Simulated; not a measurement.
System: Ti, space group Pm-3m (No. 221).

Structure:
```
CELL_PARAMETERS angstrom
2.68988 0.00000 0.00000
0.00000 2.68988 0.00000
0.00000 0.00000 2.68988
ATOMIC_POSITIONS crystal
Ti 0.00000 0.00000 0.00000
```

Input of one of the runs behind the figure:
```
crystal:
  lattice:
    - [2.6535271409, 0.0, 0.0]
    - [0.0, 2.6535271409, 0.0]
    - [0.0, 0.0, 2.6535271409]
  atoms:
    - { symbol: Ti, position: [0.0, 0.0, 0.0], spin: 1.271 }
hamiltonian:
  xc: r2scan
  pseudopotentials:
    kind: paw
    paw:
      Ti: "pseudopotentials/Ti.paw"
basis:
  ecutwfc: 500
  fft_grid_basis: typed
kpoints:
  mp_grid: { grid: [13, 13, 13], shift: [0, 0, 0] }
magnetization:
  spin_polarized: true
scf:
  occupations: { method: fermi_dirac, width: 0.05 }
  lower_state_search: "off"
output:
  stress: true
  write_density: true
  write_potential: true
  elf: true
  volumetric_format: npy
```

Command:
```bash
dft run input.yaml --threads 2 --pin off --max-ram 6144MiB --backend cpu --events-out ev --progress --plain --runs-dir out
```

How it was computed, with an electronic-structure code: plane-wave DFT, scalar-relativistic PAW made under PBE with cores redone for the functional, no dispersion; the given relaxed cell is scaled uniformly, energy at zero smearing counts from the unscaled cell, pressure at the given Fermi-Dirac smearing is positive in compression. Level: r2SCAN, spin-polarised. The state reached is ferromagnetic.

- wave cutoff: 500 eV
- smearing width: 0.05 eV
- k mesh: 13×13×13

V(given) is 19.46 Å³/atom.

Describe the result: the energy change per atom and pressure against V/V(given). The V/V(given) takes the values 0.88, 0.92, 0.96, 1.00, 1.04, 1.08, 1.12.

A third-order Birch–Murnaghan fit gives V0 = 19.33 Å³/atom, B0 = 65.5 GPa and B′ = 5.5. The energy change per atom is 66.60 meV at V/V(given) 0.88 and 49.88 meV at 1.12; the lowest computed point is at V/V(given) 1.00 (0.00 meV), in a single well. The pressure falls from 10.82 GPa at V/V(given) 0.88 to −5.83 GPa at 1.12, and changes sign near 0.99.

```json
{"V/V(given)": "0.88", "energy change per atom (meV)": "66.60", "pressure (GPa)": "10.82"}
{"V/V(given)": "0.92", "energy change per atom (meV)": "25.64", "pressure (GPa)": "6.19"}
{"V/V(given)": "0.96", "energy change per atom (meV)": "5.00", "pressure (GPa)": "2.57"}
{"V/V(given)": "1.00", "energy change per atom (meV)": "0.00", "pressure (GPa)": "-0.37"}
{"V/V(given)": "1.04", "energy change per atom (meV)": "8.37", "pressure (GPa)": "-2.62"}
{"V/V(given)": "1.08", "energy change per atom (meV)": "25.70", "pressure (GPa)": "-4.28"}
{"V/V(given)": "1.12", "energy change per atom (meV)": "49.88", "pressure (GPa)": "-5.83"}
```

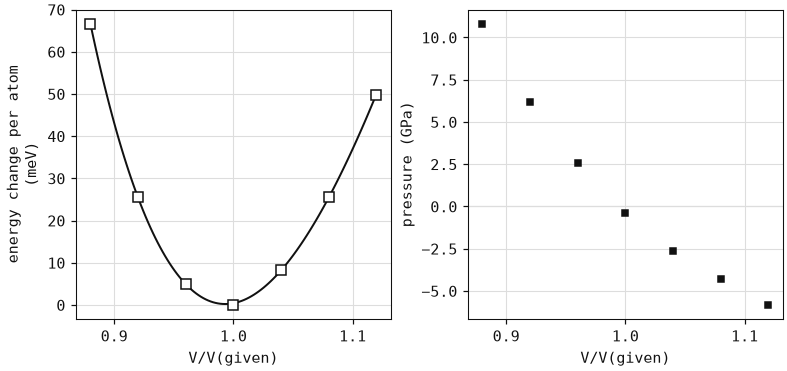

Limits of the calculation: search for a lower magnetic state is off.

Time and hardware: 7 timed runs behind this (r2SCAN equation of state) needed 5.8 to 9.8 s of wall time each (median 6.8 s), on 2 threads of Intel Xeon Platinum 8259CL (Skylake/Cascade Lake). The hosts were shared with other jobs. The program was a development build.
